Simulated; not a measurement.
ZnPtC$_{6}$N$_{6}$

Input file:

```
crystal:
  lattice:
    - [0.0, 5.3736636797, 5.3736636797]
    - [5.3736636797, 0.0, 5.3736636797]
    - [5.3736636797, 5.3736636797, 0.0]
  atoms:
    - { symbol: Zn, position: [0.0, 0.0, 0.0] }
    - { symbol: Pt, position: [0.5, 0.5, 0.5] }
    - { symbol: C, position: [0.7934464984, 0.2065535016, 0.2065535016] }
    - { symbol: C, position: [0.2065535016, 0.7934464984, 0.2065535016] }
    - { symbol: C, position: [0.2065535016, 0.2065535016, 0.7934464984] }
    - { symbol: C, position: [0.2065535016, 0.7934464984, 0.7934464984] }
    - { symbol: C, position: [0.7934464984, 0.2065535016, 0.7934464984] }
    - { symbol: C, position: [0.7934464984, 0.7934464984, 0.2065535016] }
    - { symbol: "N", position: [0.6848537329, 0.3151462671, 0.3151462671] }
    - { symbol: "N", position: [0.3151462671, 0.6848537329, 0.3151462671] }
    - { symbol: "N", position: [0.3151462671, 0.3151462671, 0.6848537329] }
    - { symbol: "N", position: [0.3151462671, 0.6848537329, 0.6848537329] }
    - { symbol: "N", position: [0.6848537329, 0.3151462671, 0.6848537329] }
    - { symbol: "N", position: [0.6848537329, 0.6848537329, 0.3151462671] }
basis:
  ecutwfc: 420
kpoints:
  mp_grid: { grid: [4, 4, 4] }
hamiltonian:
  xc: pbe
scf:
  occupations: { method: gaussian, width: 0.02 }
output:
  forces: true
  stress: true
  eigenvalues: true
  write_density: true
  write_potential: true
  elf: true
  volumetric_format: npy
relax:
  adjacent_minimum: "off"
  f_tol: 0.01
  max_steps: 80
  cell: { stress_tol: 0.05 }
```

Launched as:

```sh
dft run input.yaml --threads 1 --pin off --max-ram 2560MiB --backend cpu --events-out ev --progress --plain --runs-dir out
```

Below, planes, directions and counts refer to the conventional cell (a = 10.75 Å, b = 10.75 Å, c = 10.75 Å, α = 90.00°, β = 90.00°, γ = 90.00°).

Space group Fm-3m; a structure generated by program, which may or may not match a known phase.

These are results of an electronic-structure code, DFT PBE, scalar-relativistic, plane waves, PAW, not measurements.

The density is the valence pseudo-density of a PAW calculation; it isn't the true density close to the nuclei.

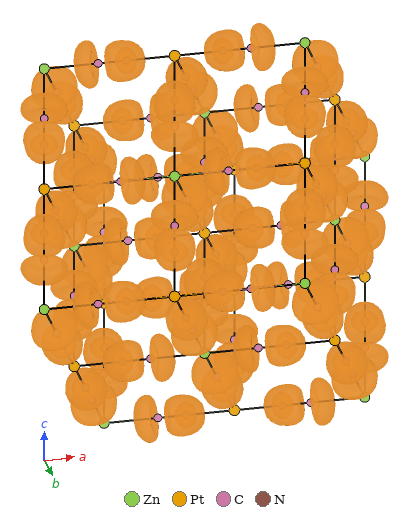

Figure 1. Isosurface of the electron localisation function at 0.75 (orange), seen at an oblique angle. Core shells and regions of very low density are left out. Sticks mark near contacts.

Identify the bonds, lone pairs and shells in this picture.

Answer. The surface consists of 24 lobes of the valence shell of C pointing towards Zn (polar bonds) and 24 regions on N in which the atom's valence shell and bonds are merged, counted in one cell of 56 atoms. Any copies at cell faces, edges or corners count once. Along the contacts the grid gives the following. C–N (1.17 Å): the ELF peaks at about 0.85 between the atoms (inside overlapping PAW spheres, so only a guide); a multiple bond. Pt–N (1.99 Å): the ELF peaks at about 0.90 in the valence shell of N, 0.6 Å from its nucleus, and is about 0.25 at the midpoint.

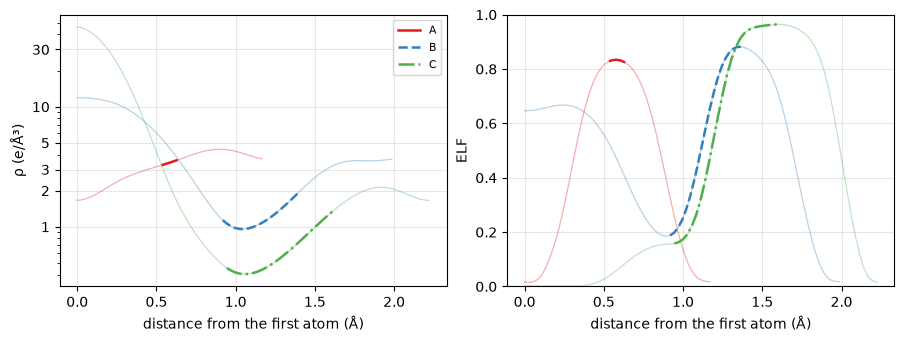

Figure 2. Valence pseudo-density and electron localisation function along straight lines between neighbouring atoms. Thin, pale parts lie inside the atomic spheres.

Which curve belongs to which contact (C–N, Pt–N and Zn–C)? The first atom named is at distance zero.

Answer. Curve A: C–N (1.17 Å): the density is about 3.4 e/Å³ at the midpoint; the ELF peaks at about 0.85 between the atoms (inside overlapping PAW spheres, so only a guide); a multiple bond. Curve B: Pt–N (1.99 Å): ρ is about 0.98 e/Å³ halfway; the ELF peaks at about 0.90 in the valence shell of N, 0.6 Å from its nucleus, and is about 0.25 at the midpoint. Curve C: Zn–C (2.22 Å): the density is about 0.41 e/Å³ at the midpoint; the ELF peaks at about 0.95 in the valence shell of C, 0.6 Å from its nucleus, and is about 0.30 at the midpoint.

Does the calculation make it a metal, or give it a gap?

Answer. It is gapped, with a Kohn–Sham gap of 2.8 eV at the computed k-points (the band edges may lie off the mesh, which would make the gap smaller).

The PBE cell relaxation behind this (14 atoms in its input) needed 24 s (wall time) on one thread of Intel Xeon Platinum 8488C (Sapphire Rapids), with a peak memory of 0.76 GiB. The host was shared, and the program was a development build.
